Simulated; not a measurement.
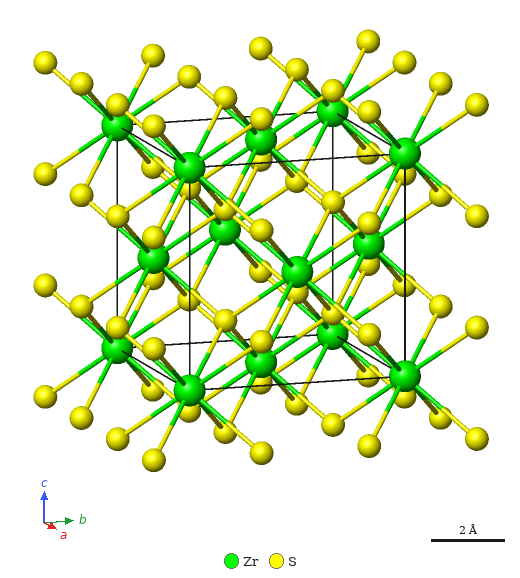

The starting point is crystalline ZrS₂ (built on the fluorite type) at its r2SCAN-relaxed geometry. The picture is a ball-and-stick view of the conventional cell (4 times the calculation's cell), seen slightly off an axis. Lengths and directions refer to the drawn axes.

These are results of DFT, PBE, plane waves, PAW, not measurements. Set-up: plane-wave cutoff 420 eV; k-point mesh 8 × 8 × 8; occupations fermi dirac; smearing width 0.02 eV; no spin polarisation.

Change: The cell is strained by −2.1 % along [1 1 1] and +1.0 % across it (volume −0.1 %). The atoms and the free axis were relaxed with r2SCAN under that strain, and this is a single point on that geometry.

Input
```yaml
crystal:
  lattice:
    - [-0.0639319503, 3.0957160795, 3.0957160795]
    - [3.0957160795, -0.0639319503, 3.0957160795]
    - [3.0957160795, 3.0957160795, -0.0639319503]
  atoms:
    - { symbol: Zr, position: [0.0, 0.0, 0.0] }
    - { symbol: S, position: [0.2528111341, 0.2528111341, 0.2528111341] }
    - { symbol: S, position: [0.7471888659, 0.7471888659, 0.7471888659] }
kpoints:
  mp_grid: { grid: [8, 8, 8] }
  band_path:
    path:
      - [0.0, 0.0, 0.0]
      - [0.5, 0.0, 0.5]
      - [0.625, 0.25, 0.625]
      - [0.375, 0.375, 0.75]
      - [0.5, 0.5, 0.5]
      - [0.5, 0.25, 0.75]
      - [0.525, 0.05, 0.525]
      - [-0.031901, 0.462891, -0.49349]
    npoints: 1
hamiltonian:
  xc: pbe
scf:
  occupations: { method: fermi_dirac, width: 0.02 }
  n_extra_bands: 4
output:
  forces: true
  stress: true
  eigenvalues: true
  write_density: true
  write_potential: true
  elf: true
  volumetric_format: npy
```

Launched with:
```bash
dft run input.yaml --threads 2 --pin off --max-ram 2211MiB --backend cpu --events-out ev --progress --plain --runs-dir out
```

### What is the effect?

The energy changes by less than 1 meV per atom. Pressure: 0.3 GPa before, 0.3 GPa after. The principal stresses (compression positive) are 0.2 GPa along [1 1 1] and 0.4 GPa across it. The largest forces, 0.016 eV/Å, act on S2 and S3. It is metallic before and after. Near-neighbour distances before and after: S–Zr 2.709 → 2.683 to 2.718 Å. The space group (tolerance 0.01 Å) goes from Fm-3m (No. 225) to R-3m (No. 166).

Drawn alike, the variant:

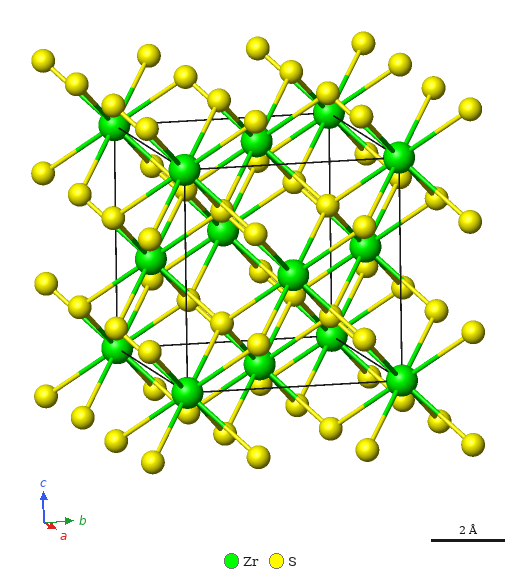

Timing: of two timed runs behind this (PBE single point; inputs of 3 atoms), the shorter needed 0.83 s of wall time and the longer 1.4 s, on 2 threads of Intel Xeon Platinum 8559C (Emerald Rapids). The hosts were shared with other jobs. The program was a development build.
